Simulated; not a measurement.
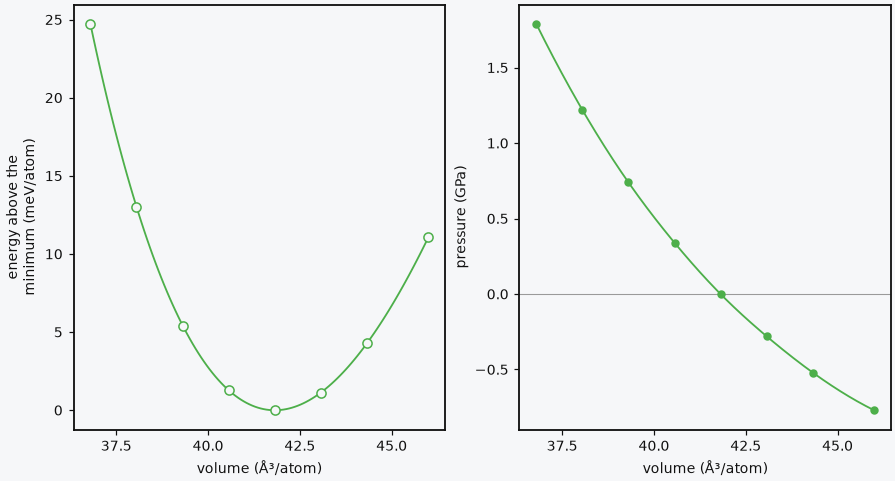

The plot gives the computed energy above the minimum and pressure against volume for CsAu, space group Pm-3m (No. 221) (cell built by us, not taken from a database).

Structure:
```yaml
crystal:
  lattice:
    - [4.37305, 0.00000, 0.00000]
    - [0.00000, 4.37305, 0.00000]
    - [0.00000, 0.00000, 4.37305]
  atoms:
    - { symbol: Cs, position: [0.50000, 0.50000, 0.50000] }
    - { symbol: Au, position: [0.00000, 0.00000, 0.00000] }
```

Method: third-order Birch-Murnaghan fit to density functional energies at scaled volumes of the given relaxed cell, shape and atoms relaxed at each volume (as far as symmetry leaves them free); energies count from the fitted minimum; plane waves with PAW datasets, Γ-centred k mesh. Level: PBE, no spin polarisation.

| setting | value |
| --- | --- |
| wave cutoff | 420 eV |
| k mesh | 6×6×6 |
| occupations | Gaussian |
| smearing width | 0.02 eV |

The numbers behind the figure:

| volume (Å³/atom) | energy above the minimum (meV/atom) | pressure (GPa) |
| --- | --- | --- |
| 36.796 | 24.7 | 1.79 |
| 38.051 | 13.0 | 1.22 |
| 39.305 | 5.4 | 0.74 |
| 40.560 | 1.3 | 0.34 |
| 41.814 | 0.0 | 0.00 |
| 43.069 | 1.1 | −0.28 |
| 44.323 | 4.3 | −0.52 |
| 45.996 | 11.1 | −0.77 |

Wall-clock times with 2 atoms in the input, where recorded: PBE single point (7 runs), 0.69 to 0.93 s each; PBE cell relaxation, 2.8 s. They ran on one thread of AMD EPYC 9R45 (Zen 5). The times give a sense of scale, and aren't a controlled comparison. The hosts were shared, and the program was a development build.
